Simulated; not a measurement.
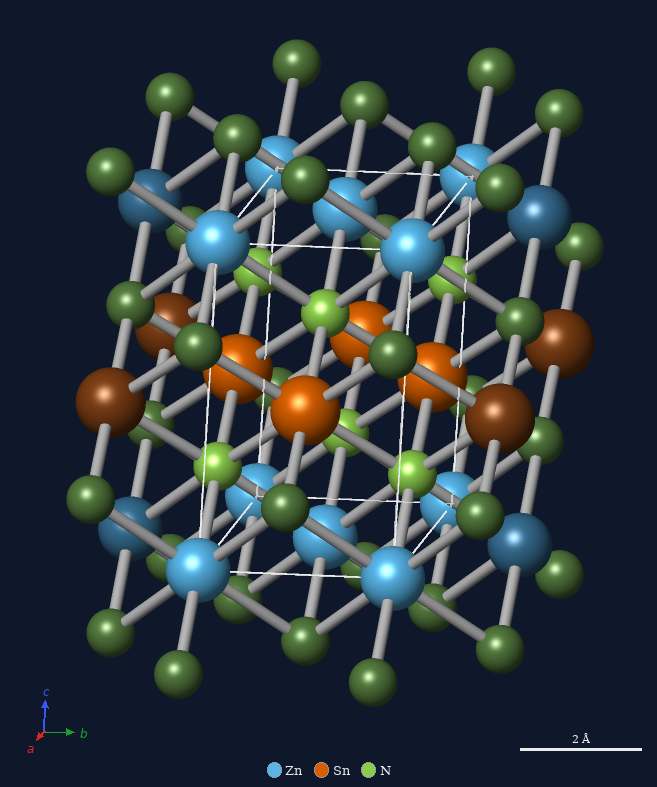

Drawn in the ball-and-stick manner and seen slightly off an axis. One conventional unit cell is outlined, and atoms on its boundary appear in each equivalent place. Neighbours across the faces are drawn wherever a bond reaches them, in fainter colours.

ZnSnN₂, space group C2/m (No. 12), a = 5.486 Å, b = 3.276 Å, c = 5.465 Å, α = 90.00°, β = 109.55°, γ = 90.00°. Provenance: a structure type filled with these elements by a generator (whether the compound takes this form wasn't checked). The cell was then strained or its atoms displaced on purpose. A calculation with the program used it as input.

This one geometry was computed with an electronic-structure code (DFT, plane waves, PAW) at three levels of theory: PBE, HSE06 and r2SCAN. It was relaxed with r2SCAN and then strained.

Q: Which level gives the highest pressure at this volume, and what does that say about its equilibrium volume?

A: Highest: PBE (0.3 GPa), which points to the largest equilibrium volume. Lowest, with the smallest volume: HSE06 (-7.7 GPa). Levels within 0.5 GPa of each other can't be told apart.

Q: How does the band gap change with the level of theory?

A: PBE: a gap of 0.38 eV, indirect; r2SCAN: a gap of 0.81 eV, indirect; HSE06: a gap of 1.51 eV, indirect.

Q: Collect the results in a table.

A:
| level | cutoff (eV) | k-mesh of the run's cell | gap (eV) | pressure (GPa) |
| --- | --- | --- | --- | --- |
| PBE | 420 | 10×10×10 | 0.38 | 0.3 |
| HSE06 | 420 | 6×6×6 | 1.51 | -7.7 |
| r2SCAN | 500 | 10×10×10 | 0.81 | -6.1 |

Gaps are taken on the k-mesh, the band path or extra points of each run.

Wall time of the runs with 4 atoms in the input: PBE single point, 6 s; r2SCAN single point, 14 s; HSE06 single point, 1.9 min. They ran on 4 threads (processor not recorded). Each time covers all that its run computed. The program was a development build.
